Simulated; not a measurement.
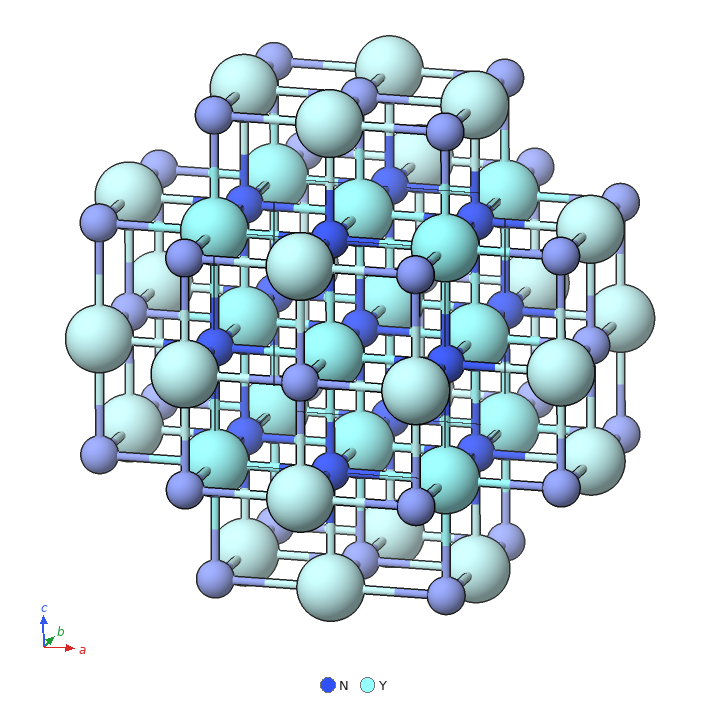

The figure gives a ball-and-stick picture of the atoms, viewed slightly off an axis. The parallelepiped is the drawn cell (a repeat of the simulation cell). Every bond is drawn to its end, so some atoms lie outside the box, in fainter colours.

YN, a = 4.921 Å, b = 4.921 Å, c = 4.921 Å, α = 90.55°, β = 90.55°, γ = 90.55°. Strictly the space group is R-3m (No. 166, within 0.01 Å). It is a distorted form of a face-centred cubic structure, space group Fm-3m (No. 225) within 0.25 Å: rock salt (NaCl type). The starting point was a structure type filled with these elements by a generator (whether the compound takes this form wasn't checked). The cell was then strained or its atoms displaced on purpose. An electronic-structure calculation with the program was run on it.

This one geometry was computed with an electronic-structure code (DFT, plane waves, PAW) at four levels of theory: r2SCAN, PBE, r2SCAN with spin-orbit coupling and HSE06. It was relaxed with r2SCAN and then strained.

Which level gives the highest pressure at this volume, and what does that say about its equilibrium volume?

Answer. Highest: PBE (-1.4 GPa), which points to the largest equilibrium volume. Lowest, with the smallest volume: HSE06 (-3.9 GPa). Levels within 0.5 GPa of each other can't be told apart.

How does the band gap change with the level of theory?

Answer. PBE: a gap of 0.18 eV, indirect; r2SCAN with spin-orbit coupling: a gap of 0.56 eV, indirect; r2SCAN: a gap of 0.56 eV, indirect; HSE06: a gap of 1.07 eV, indirect.

Collect the results in a table.

Answer.
| level | cutoff (eV) | k-mesh of the run's cell | gap (eV) | pressure (GPa) |
| --- | --- | --- | --- | --- |
| r2SCAN | 500 | 10×10×10 | 0.56 | -2.6 |
| PBE | 420 | 10×10×10 | 0.18 | -1.4 |
| r2SCAN with spin-orbit coupling | 500 | 10×10×10 | 0.56 | -2.6 |
| HSE06 | 420 | 6×6×6 | 1.07 | -3.9 |

Gaps are taken on the k-mesh, the band path or extra points of each run.

Cost: 4 timed runs behind this (inputs of 2 atoms) needed 1.2 to 23 s of wall time each, on 2 threads of AMD EPYC 7R13 (Zen 3), plus one NVIDIA H100 GPU for 2 of the runs. For example: PBE single point, 1.2 s on 2 threads; r2SCAN single point, 2.7 s on 2 threads; HSE06 single point, 23 s on one NVIDIA H100 GPU, with 2 threads. This isn't a like-for-like benchmark. The hosts were shared with other jobs. The program was a development build.
